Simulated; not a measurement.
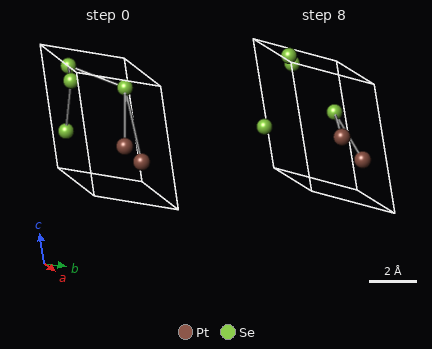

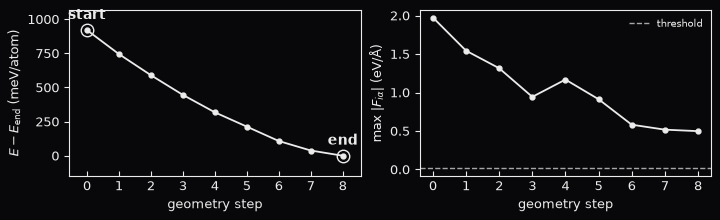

First and last geometry of a relaxation of solid PtSe$_{2}$ (built on the cubic Laves (C15)_227 type) (coarse preliminary run), with the history of the run. Style: ball-and-stick. Shown: the cell of the calculation, reduced to other axes, slightly off an axis. Lengths and directions refer to the drawn axes.

Theory: DFT PBE, scalar-relativistic, plane waves, PAW. Settings: plane-wave cutoff 420 eV; k-point mesh 6 × 6 × 6; occupations gaussian; smearing width 0.1 eV; no spin polarisation; cell and atoms relaxed; force threshold 0.015 eV/Å; at most 120 steps.

Q: What do the curves and the structures tell?

A: The run was cut off at its time limit before the relaxation converged, so the last structure is only a point on the way. The largest move relative to the cell is that of a Se atom, 1.21 Å along [−1 −1 −3]. By element the largest moves are Se 1.21 Å, Pt 0.49 Å. The drawn cell changes as follows: a 5.406 → 5.299 Å (−2.0 %), b 5.420 → 5.437 Å (+0.3 %), c 5.504 → 5.688 Å (+3.3 %), α 91.1° → 98.3°, β 118.5° → 113.3°, γ 118.1° → 116.8°; the volume changes by +4.2 %. Among the contacts that change: Pt–Se 3.115 → 4.661 Å, Pt–Se 3.209 → 4.653 Å, Pt–Se 3.556 → 2.491 Å, Se–Se 2.661 → 3.719 Å. Near contacts open: Pt–Se (3.01 → 3.95 Å), Se–Se (2.33 → 3.22 Å). Bond angles that change, for instance: Se–Pt–Se 133.9° → 89.1°, Pt–Se–Pt 133.1° → 172.5°, Se–Pt–Se 133.1° → 172.5°. The space group stays P1 (No. 1). Over 8 geometry steps the energy falls by 920 meV per atom. Largest force component: 2 eV/Å at the start, 0.5 eV/Å at the end. Pressure: 3.45 GPa at the start and 0.65 GPa at the end.

Cost: the PBE cell relaxation behind this (6 atoms in its input) was stopped at its time limit after 16 min of wall time on one thread of Arm Neoverse V1, with a peak memory of 0.81 GiB. The command was `dft run input.yaml --threads 1 --pin off --max-ram 2560MiB --backend cpu --events-out ev --progress --plain --runs-dir out`. The host was shared, so the time is rough. The program was a development build.
